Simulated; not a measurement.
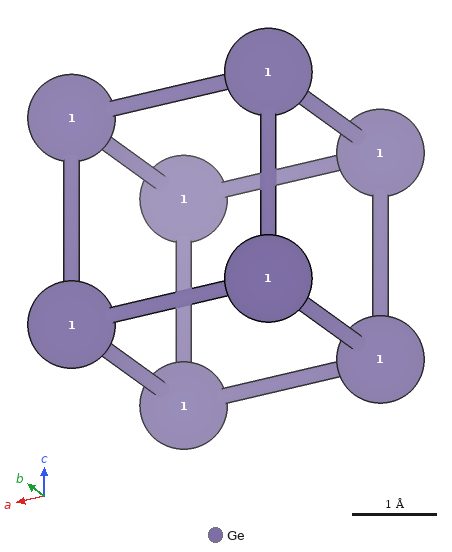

This is solid Ge (a generated structure, set up in Pm-3m). Style: ball-and-stick. Shown: the cell of the calculation, from a free direction.

Computed with an electronic-structure code, DFT, PBE, PAW with the program's default frozen-core files, scalar-relativistic. Set-up: plane-wave cutoff 420 eV; k-point mesh 13 × 13 × 13; occupations fermi dirac; smearing width 0.05 eV; no spin polarisation.

The variant: All lengths are scaled by −1.4 % (volume −4.0 %), the atoms keeping their fractional coordinates. No relaxation follows.

Input file:
```yaml
crystal:
  lattice:
    - [2.6754197905, 0.0, 0.0]
    - [0.0, 2.6754197905, 0.0]
    - [0.0, 0.0, 2.6754197905]
  atoms:
    - { symbol: Ge, position: [0.0, 0.0, 0.0] }
kpoints:
  mp_grid: { grid: [13, 13, 13] }
scf:
  occupations: { method: fermi_dirac, width: 0.05 }
hamiltonian:
  xc: pbe
  pseudopotentials: { kind: paw }
output:
  forces: true
  stress: true
  eigenvalues: true
  efg: { contact_densities: true }
```

Predict the response.

Energy change: +7.2 meV per atom. Pressure: 0.0 GPa before, 3.0 GPa after. All forces vanish by symmetry. Among the bonded contacts that change: Ge–Ge 2.712 → 2.675 Å. The space group stays Pm-3m (No. 221).

The changed structure in the same view:

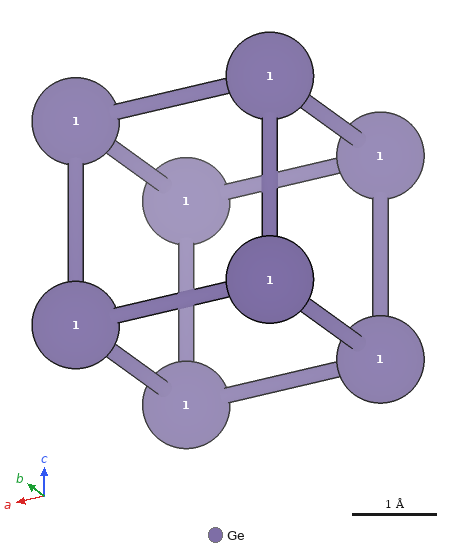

Of two timed runs behind this, the shorter needed 2.1 s of wall time and the longer 6.1 s, on one thread (processor not recorded). The program was a development build.
